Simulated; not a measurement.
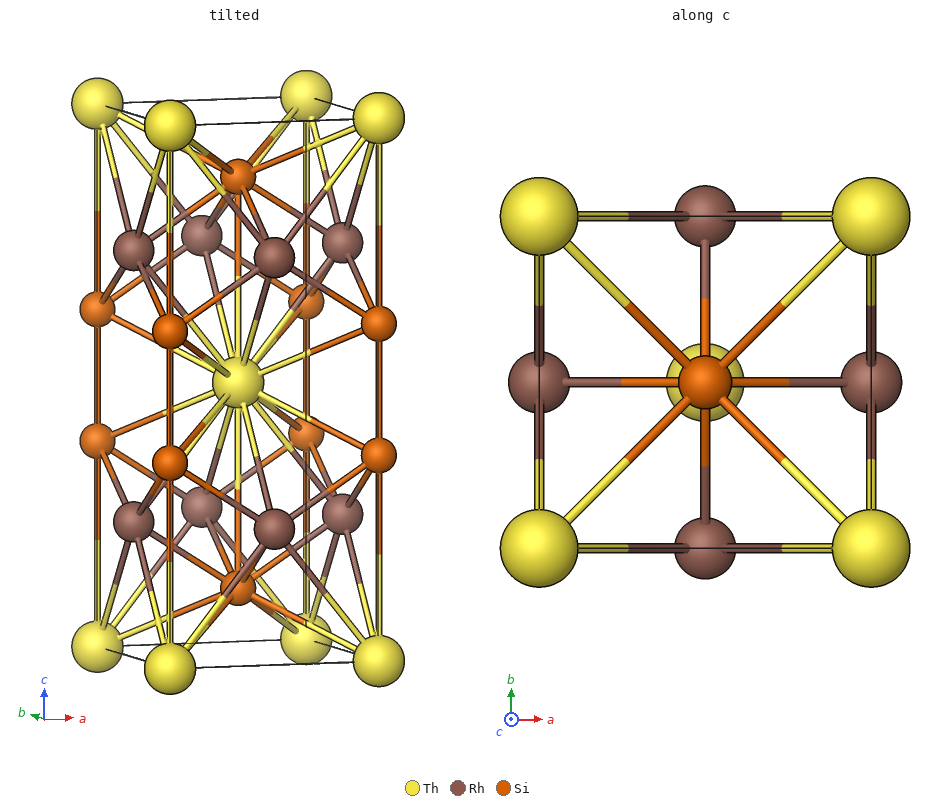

Ball-and-stick drawing of the structure, looking slightly off an axis and along the c axis. The conventional unit cell is drawn as a box.

ThSi₂Rh₂, ThCr₂Si₂ type, space group I4/mmm (No. 139), a = 4.116 Å, b = 4.116 Å, c = 10.166 Å, α = 90.00°, β = 90.00°, γ = 90.00°. It derives from a structure type known for this compound. Earlier steps of the study may have refined or changed the cell and positions. The program was used for an electronic-structure calculation on it.

This one geometry was computed with an electronic-structure code (DFT, plane waves, PAW) at four levels of theory: PBE with spin-orbit coupling, r2SCAN, PBEsol and LDA.

Question: Which level gives the highest pressure at this volume, and what does that say about its equilibrium volume?

Answer: Highest: PBE with spin-orbit coupling (-0.2 GPa), which points to the largest equilibrium volume. Lowest, with the smallest volume: LDA (-8.6 GPa). Levels within 0.5 GPa of each other can't be told apart.

Question: How does the band gap change with the level of theory?

Answer: All levels give a metal.

Question: Collect the results in a table.

Answer:
| level | cutoff (eV) | k-mesh of the run's cell | gap (eV) | pressure (GPa) |
| --- | --- | --- | --- | --- |
| PBE with spin-orbit coupling | 420 | 10×10×10 | metal | -0.2 |
| r2SCAN | 500 | 10×10×10 | metal | -2.0 |
| PBEsol | 420 | 10×10×10 | metal | -5.4 |
| LDA | 420 | 10×10×10 | metal | -8.6 |

Gaps are taken on the k-mesh, the band path or extra points of each run.

Wall time of the runs with 5 atoms in the input: LDA single point, 6.2 s; PBEsol single point, 6.4 s; r2SCAN single point, 16 s; PBE single point with spin-orbit coupling, 62 s. They ran on 4 threads of Arm Neoverse V1. Launch command: `dft run input.yaml --threads 4 --pin off --max-ram 8192MiB --backend cpu --events-out ev --progress --plain --runs-dir out`. The times give a sense of scale, and aren't a controlled comparison. The hosts were shared, so the times are rough. The program was a development build.
